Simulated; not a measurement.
System: Bi, space group Fd-3m (No. 227).

Structure:
```cif
data_structure
_symmetry_space_group_name_H-M 'P 1'
_symmetry_Int_Tables_number 1
_cell_length_a 5.2009
_cell_length_b 5.2009
_cell_length_c 5.2009
_cell_angle_alpha 60.000
_cell_angle_beta 60.000
_cell_angle_gamma 60.000
_cell_volume 99.48
loop_
_atom_site_label
_atom_site_type_symbol
_atom_site_fract_x
_atom_site_fract_y
_atom_site_fract_z
_atom_site_occupancy
Bi1 Bi 0.12500 0.12500 0.12500 1
Bi2 Bi 0.87500 0.87500 0.87500 1
```

One of the inputs:
```
crystal:
  lattice:
    - [0.0, 3.6279077382, 3.6279077382]
    - [3.6279077382, 0.0, 3.6279077382]
    - [3.6279077382, 3.6279077382, 0.0]
  atoms:
    - { symbol: Bi, position: [0.125, 0.125, 0.125] }
    - { symbol: Bi, position: [0.875, 0.875, 0.875] }
hamiltonian:
  xc: revpbe
  pseudopotentials:
    kind: paw
    paw:
      Bi: "pseudopotentials/Bi.paw"
basis:
  ecutwfc: 420
  fft_grid_basis: typed
kpoints:
  mp_grid: { grid: [9, 9, 9], shift: [0, 0, 0] }
magnetization:
  spin_polarized: false
scf:
  occupations: { method: fermi_dirac, width: 0.1 }
  lower_state_search: "off"
output:
  stress: true
```

Computed with an electronic-structure code: plane-wave DFT, scalar-relativistic PAW made under PBE with cores redone for the functional, no dispersion; the given relaxed cell is scaled uniformly, energy at zero smearing counts from the unscaled cell, pressure at the given Fermi-Dirac smearing is positive in compression. Level: revPBE, no spin polarisation.

wave cutoff 420 eV; smearing width 0.1 eV; k mesh 9×9×9.

V(given) is 49.74 Å³/atom.

Describe the result: the energy change per atom against V/V(given). The V/V(given) takes the values 0.88, 0.92, 0.96, 1.00, 1.04, 1.08, 1.12.

A third-order Birch–Murnaghan fit gives V0 = 49.73 Å³/atom, B0 = 26.7 GPa and B′ = 4.4. The energy change per atom is 75.07 meV at V/V(given) 0.88 and 48.71 meV at 1.12; the lowest computed point is at V/V(given) 1.00 (0.00 meV), and no other minimum shows.

```csv
V/V(given),energy change per atom (meV)
0.88,75.07
0.92,30.78
0.96,7.11
1.00,0.00
1.04,6.23
1.08,23.17
1.12,48.71
```

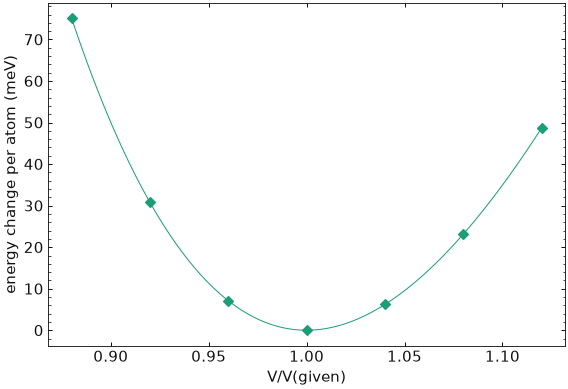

Run times: 7 timed runs behind this (revPBE equation of state; inputs of 2 atoms) took 1.6 to 2.7 s of wall time each (median 1.7 s), on 2 threads (processor not recorded). The program was a development build.
